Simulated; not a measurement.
## Al48N48: single-point calculation (part 2 of 2)

Al48N48 (96 atoms in the cell); DFT, PBE0, PAW, plane waves; cutoff 420 eV, 1×1×1 k-mesh, Fermi–Dirac smearing of 0.01 eV. The structure was built on a prototype by a generator.

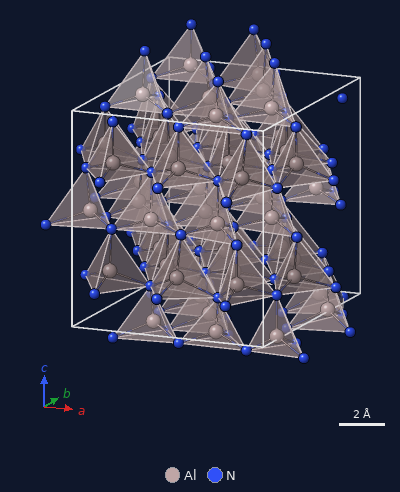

*The input geometry (polyhedral view of the cell of the calculation, seen slightly off an axis; polyhedra are completed across the faces of the cell).*

Output, continued:
```
SCF iter   1: F=—  HF=-44365.249729 eV  |F-HF|=—  |Δ(HF+E_count)|=         —  Δρ=3.93e-5  dr2=2.43e-5  ethr=2.05e-7  ⟨swp⟩=17.0  Hψ=850  notcnv=0
preconditioner: auto → none  [insulator: Δε(μ)=5.710 eV  Ē_g=15.720 eV  σ=0.010 eV  W_gap=1.00  n_scr=206 (ndim 8)  ℏωp=23.1 eV  f_vac=0.000  D(μ)=0.00/eV (n_scr^D=0)]
SCF iter   2: F=—  HF=-44365.249728 eV  |F-HF|=—  |Δ(HF+E_count)|=   1.73e-6  Δρ=1.18e-5  dr2=1.12e-6  ethr=5.44e-9  ⟨swp⟩=4.0  Hψ=668  notcnv=0
SCF iter   3: F=—  HF=-44365.249730 eV  |F-HF|=—  |Δ(HF+E_count)|=   2.43e-6  Δρ=9.49e-6  dr2=7.59e-7  ethr=1.77e-10  ⟨swp⟩=9.0  Hψ=980  notcnv=0  defer=5
SCF iter   4: F=-44365.249730 eV  HF=-44365.249730 eV  |F-HF|=3.08e-8  |Δ(HF+E_count)|=   9.29e-8  Δρ=2.87e-6  dr2=5.70e-8  ethr=1.77e-10  ⟨swp⟩=6.0  Hψ=581  notcnv=0
SCF 3 converged in 4 iterations: F = -44365.249730 eV  dr2 = 5.70e-8
  Residual-converged pass: ⟨swp⟩=3.0  Hψ=499  notcnv=0  max |occ|·‖R‖ = 6.2e-6 eV (tolerance 6.7e-6 eV)  dr2=6.03e-8  dr2_onsite=7.24e-9  max |Δocc| = 0.0e0
hybrid outer 2: dexx = +2.725e-6 eV, tail = 1.40e-7 eV, Δε = 1.32e-3 eV (about 4.90e-5 eV left of the loop's levels), ΔF = 5.71e-3 eV/Å (tail 6.19e-4)
NSCF: frozen V_eff on 1 k-points
hybrid SCF converged: 2 outer / 11 inner (+4 warm-up), last move |dexx| = 2.72e-6 eV, tail = 1.40e-7 eV
Stability not checked: this state was not tested for a lower state beside it, because the functional holds exact exchange (a hybrid, or Hartree-Fock), whose exchange loop this test does not read (fock_operator; see scf.lower_state_search)
Free energy (F): -44365.249730 eV
Harris-Foulkes:  -44365.249730 eV  (|F-HF|=3.08e-8)
Internal energy: -44365.249730 eV  (E = F + TS)
E sigma→0 (E₀):  -44365.249730 eV
Fermi energy:    9.328584 eV
--- Per-component energies (eV) ---
  E_band       = 74.689216
  E_kinetic    = 7742.116364
  E_local      = -10937.367612  (includes V_loc(G=0)·N_el)
  E_nonlocal   = 2639.449191
  E_hartree    = 3839.518402
  E_xc         = -3801.755075
  E_vxc        = -4038.475350  (∫ρ·V_xc dr)
  E_exx        = -1022.606542  (= α·E_x^exact, valence–valence)
  E_paw        = -28690.052718  (= ΣΔE_a)
  E_vpaw       = -964.871383  (= ΣTr[D̂ρ^β])
  E_aug_tail   = 0.004647  (compensation charges beyond the density's cutoff)
  E_ewald      = -14131.411518
  E_core_change = -3.144820  (= ΣΔE_core)
  E_smearing   = -0.000000  (= −TS)
  E_closure    = -0.000050  (closes the sum)
  Σ components = -44365.249730   (vs F -44365.249730, Δ=-7.28e-12)
--- Forces (eV/Å), atoms counted from 1 ---
  atom   1  Al     0.38536967    -0.43420326    -0.57950049
  atom   2  Al    -1.48042697     4.57759158     1.46666917
  atom   3  Al    11.16299933    -7.07144682     2.27017750
  atom   4  Al     0.46845370    -3.87840453    -1.83842845
  atom   5  Al     1.03454351    -1.24452887    -0.67642409
  atom   6  Al    -1.45072260    -1.83596385    -0.37034739
  atom   7  Al    -1.91633086     2.63149190     0.54808342
  atom   8  Al    -0.00127114    -1.80060984     2.12877879
  atom   9  Al     1.21473873    -0.21558657     4.02912813
  atom  10  Al    -0.68954290    -1.15494984    -0.17712467
  atom  11  Al    -1.60841991     2.39134229     1.25156318
  atom  12  Al    -1.38472628    -0.46333144    -1.84128395
  atom  13  Al     3.20180026     0.13570608     1.40405191
  atom  14  Al     0.75541258    -1.24266215     1.63883382
  atom  15  Al    -0.96509852    -0.77927636     0.45790293
  atom  16  Al     1.13109051     3.12877218     0.75725928
  atom  17  Al     5.66397820    -3.90868413     2.99038343
  atom  18  Al     0.84682185     0.48156912    -0.73192798
  atom  19  Al    -3.15593461    -0.87837901     1.56406166
  atom  20  Al    -1.04317030     1.47489375    -1.67907843
  atom  21  Al    -5.48050272    -3.05834567     2.52586473
  atom  22  Al     7.14496254    -5.08953432     1.39799208
  atom  23  Al     0.18295727    -0.06129854     3.85156544
  atom  24  Al    -0.37858636     8.06170598    -0.43781896
  atom  25  Al    -3.24675545    -4.35463918     2.77906112
  atom  26  Al    11.60630009     6.64220845     4.04348084
  atom  27  Al     1.35992709     2.05776972     2.53511903
  atom  28  Al    -1.64675405     0.66574776   -10.23504404
  atom  29  Al     7.21802021     5.07703138     2.38268502
  atom  30  Al     2.20166205    -1.27541777     1.88179714
  atom  31  Al    -2.83415089    -1.20203150     0.52810085
  atom  32  Al     0.71369481    -4.33732379    -2.00904085
  atom  33  Al     1.55364244     2.17506977     2.34399305
  atom  34  Al     1.65108425     1.97422746    -7.14091543
  atom  35  Al     2.46429099     1.38593840     1.85081772
  atom  36  Al    -1.80642715    -2.18379554    -1.23002481
  atom  37  Al    -0.73281375     1.37561056    -1.70541226
  atom  38  Al    -0.96485722    -1.23519016    -0.41620703
  atom  39  Al     0.32169401    -0.29011615     0.95224420
  atom  40  Al     0.56935497     3.04829016    -0.19893644
  atom  41  Al     1.33461803     0.72539590     2.20419873
  atom  42  Al     1.00753962    -8.44934343     1.92774260
  atom  43  Al    -0.22987909     4.63902988     0.64131847
  atom  44  Al     2.36688558     1.99994708     0.97517124
  atom  45  Al    -0.52835329    -2.37815303     1.34432764
  atom  46  Al    -2.88098608     1.59682534     0.06406202
  atom  47  Al     3.85336866     4.02814026     0.18382602
  atom  48  Al     2.71936402     1.09744808    -0.70320710
  atom  49  N      0.55869806     2.14604900    -0.46706111
  atom  50  N      3.99777880     2.07344585    -1.99116771
  atom  51  N      0.60816420    -1.83979123     8.99557760
  atom  52  N      2.72441156    -0.74241963    -2.96106711
  atom  53  N     -0.20341988    -4.84187895    -0.81850471
  atom  54  N     -1.63329851     4.01186632    -1.49688099
  atom  55  N      0.93362908     3.42791604    -1.32224942
  atom  56  N     -2.53056763    -0.27338619     1.97785327
  atom  57  N     -4.43307692     2.59280740     9.27522631
  atom  58  N     -4.94192281     2.59105608    -1.80874029
  atom  59  N      3.63167264     1.29968555    -0.38596059
  atom  60  N      1.18307183    -0.95696197    -0.76909485
  atom  61  N     -4.12085225     5.75322441    -5.35210130
  atom  62  N      2.75738473    -0.17146454     1.24698604
  atom  63  N      1.58923415    -1.52185792     1.59205633
  atom  64  N     -0.68596036    -5.04223213    -1.61165642
  atom  65  N    -10.79813684     7.17730778    -4.14599933
  atom  66  N     -2.24088338     1.71554684    -2.18002799
  atom  67  N     -0.48367729    -0.13092768    -4.07761772
  atom  68  N     -6.04641602    -4.50510212    -3.76533957
  atom  69  N      3.30348870     1.91842080    -2.08990047
  atom  70  N      1.65847814     1.14201118    -1.68517948
  atom  71  N     -0.87372268    -3.43002101    -1.14361064
  atom  72  N     -0.35979052    -2.47070167     3.69944187
  atom  73  N      1.29060217    -1.93584791    -1.46029682
  atom  74  N      0.59662512    -2.00250201     1.57202928
  atom  75  N     -5.97548349     2.00463569    -2.74056757
  atom  76  N     -2.80525552     1.63004748     1.85975804
  atom  77  N     -6.22592118    -0.50927697    -3.16555323
  atom  78  N     -1.07908776    -3.70844369    -0.68037466
  atom  79  N     -2.21388771    -1.76515920     1.62407869
  atom  80  N      1.33615673     0.99442018     1.39293397
  atom  81  N      0.49439076    -3.85410616    -2.08968581
  atom  82  N      0.45189764     2.53635602     0.36598459
  atom  83  N      2.01374160     2.44358433    -3.16947807
  atom  84  N     -0.57116177     2.86681566    -1.06059278
  atom  85  N      3.44321313    -1.22529868     0.28667977
  atom  86  N    -13.39623169    -8.92837064    -6.11412509
  atom  87  N     -2.08708560    -0.69235567    -1.56477214
  atom  88  N      1.23050976     2.68968746    -0.30334133
  atom  89  N     -1.32182266    -3.34229397    -1.18251673
  atom  90  N     -1.63382537    -1.15322751     0.68013508
  atom  91  N      1.62133675     1.49706937     0.41485481
  atom  92  N      1.82608269    -0.86523751     1.19413811
  atom  93  N      4.94451586    -3.11004024    -0.13296981
  atom  94  N     -0.38710330     7.79095701     0.10969543
  atom  95  N     -4.81005041    -2.51657682    -1.76107841
  atom  96  N     -0.04513460    -1.31588945     4.26138365
  max |Σ_I F_I| component: 8.39e-4 eV/Å
--- Band table (eV) ---
  k-point 0: bands = ["-11.1689", "-10.7430", "-10.5690", "-10.2931", "-10.2220", "-10.0623", "-9.9653", "-9.8385", "-9.7618", "-9.7031", ... 78 levels left out ..., "1.7671", "1.8313", "1.8916", "1.9111", "1.9798", "2.0741", "2.1340", "2.1727", "2.2505", "2.2793", "2.4105", "2.4268", "2.4999", "2.5534", "2.6018", "2.6596", "2.6966", "2.7925", "2.8159", "2.8293", "2.9028", "2.9507", "2.9984", "3.0500", "3.0674", "3.1629", "3.1817", "3.2030", "3.2578",
      "3.2979", "3.3517", "3.4063", "3.4395", "3.4801", "3.5418", "3.5548", "3.5960", "3.6285", "3.6619", "3.7141", "3.7579", "3.8302", "3.8646", "3.8984", "3.9245", "3.9612", "4.0052", "4.0502", "4.0766", "4.1249", "4.1581", "4.2017", "4.2223", "4.2770", "4.3116", "4.3639", "4.3788", "4.4169", "4.4678", "4.4939", "4.5154", "4.5841", "4.6221", "4.6386", "4.6639", "4.7130", "4.7544", "4.7833", "4.8246",
      "4.8712", "4.9066", "4.9230", "5.0048", "5.0172", "5.0531", "5.0770", "5.1030", "5.1581", "5.1674", "5.2065", "5.2310", "5.2764", "5.2953", "5.3585", "5.3868", "5.4178", "5.4307", "5.4978", "5.5040", "5.6000", "5.6367", "5.6682", "5.7116", "5.7699", "5.8711", "5.8930", "5.9539", "5.9986", "6.0545", "6.1147", "6.2264", "6.2775", "6.3669", "6.4725", "12.1847", "12.4041", "12.5773", "12.6950", "12.8016",
      "12.9906", "13.0880", "13.2106", "13.2781", "13.3878", "13.4526", "13.5955", "13.6576", "13.7013", "13.7708", "13.8713", "13.9135", "14.0349", "14.1075", "14.1445", "14.1798", "14.2542", "14.3143", "14.3699", "14.4276", "14.4858", "14.5524", "14.6421", "14.7138", "14.7747", "14.8272", "14.8859", "14.9610", "15.0228", "15.0589", "15.0868", "15.1996", "15.2744", "15.3491", "15.3929", "15.4535", "15.5567", "15.6615", "15.7116", "15.7979",
      "15.8891", "15.9530", "16.0495", "16.1024", "16.1771", "16.2273", "16.2933", "16.3628", "16.4212", "16.5253", "16.5968", "16.6449", "16.7355", "16.7475", "16.8056", "16.8234", "16.9011", "16.9574", "17.0139", "17.0369", "17.1174", "17.1547", "17.2003", "17.2870", "17.3562", "17.3771", "17.4337", "17.5022", "17.6044", "17.6160", "17.6977", "17.7399", "17.7916", "17.8267", "17.9156", "17.9569", "18.0154", "18.0550", "18.0913", "18.1623",
      "18.2235", "18.2815", "18.3416", "18.4496", "18.4886", "18.5156", "18.6134", "18.6328", "18.6643", "18.7540", "18.7711"]
--- Löwdin populations: 96 sites ---
  site symbol       q [e]
     0     Al      1.8344
     1     Al      1.8512
     2     Al      1.8170
     3     Al      1.8663
     4     Al      1.8939
     5     Al      1.8869
     6     Al      1.8360
     7     Al      1.8806
     8     Al      1.8118
     9     Al      1.8717
    10     Al      1.8562
    11     Al      1.8807
    12     Al      1.8404
    13     Al      1.8317
    14     Al      1.8836
    15     Al      1.8891
    16     Al      1.8325
    17     Al      1.8478
    18     Al      1.8800
    19     Al      1.8545
    20     Al      1.8157
    21     Al      1.8409
    22     Al      1.9108
    23     Al      1.8361
    24     Al      1.8309
    25     Al      1.8034
    26     Al      1.9142
    27     Al      1.8190
    28     Al      1.8459
    29     Al      1.8756
    30     Al      1.8584
    31     Al      1.8239
    32     Al      1.8440
    33     Al      1.8268
    34     Al      1.8687
    35     Al      1.9264
    36     Al      1.8312
    37     Al      1.9096
    38     Al      1.8636
    39     Al      1.8735
    40     Al      1.8916
    41     Al      1.8686
    42     Al      1.8138
    43     Al      1.9238
    44     Al      1.8975
    45     Al      1.8958
    46     Al      1.8243
    47     Al      1.8857
    48      N      6.0762
    49      N      6.0554
    50      N      6.1149
    51      N      6.0299
    52      N      6.0797
    53      N      6.0491
    54      N      6.1542
    55      N      6.0607
    56      N      6.0952
    57      N      6.0716
    58      N      6.0356
    59      N      6.0373
    60      N      6.0784
    61      N      6.0882
    62      N      6.0520
    63      N      6.0724
    64      N      6.1152
    65      N      6.0168
    66      N      6.0118
    67      N      6.1570
    68      N      6.0431
    69      N      6.0259
    70      N      6.0478
    71      N      6.0554
    72      N      6.0797
    73      N      6.0290
    74      N      6.1455
    75      N      6.0741
    76      N      6.0482
    77      N      6.0709
    78      N      6.0636
    79      N      6.0212
    80      N      6.0542
    81      N      6.0498
    82      N      6.0694
    83      N      6.0973
    84      N      6.0748
    85      N      6.1125
    86      N      6.0469
    87      N      6.0217
    88      N      6.0794
    89      N      6.0740
    90      N      6.0292
    91      N      6.0604
    92      N      6.0583
    93      N      6.0884
    94      N      6.0773
    95      N      6.0546
  spilling = 0.009193 (of n_electrons = 384.000000)
```

Key numbers:

| quantity | value |
| --- | --- |
| outcome | converged |
| space group (tolerance 0.01 Å) | P1 (1) |
| electrons treated | 384 |
| free energy | −44365.2497 eV |
| Fermi energy | 9.329 eV |
| largest force (length of the vector) | 17.221 eV/Å |
| hardware | 1 × NVIDIA GB300 Max-Q, 8 threads of Arm Neoverse-V2, 80 GiB of memory available, shared host |
| wall time | 25 s (CPU time 78 s) |
| peak memory | 3.6 GiB |

The k-point mesh may be coarse for a cell of this size, so the results may not be converged.
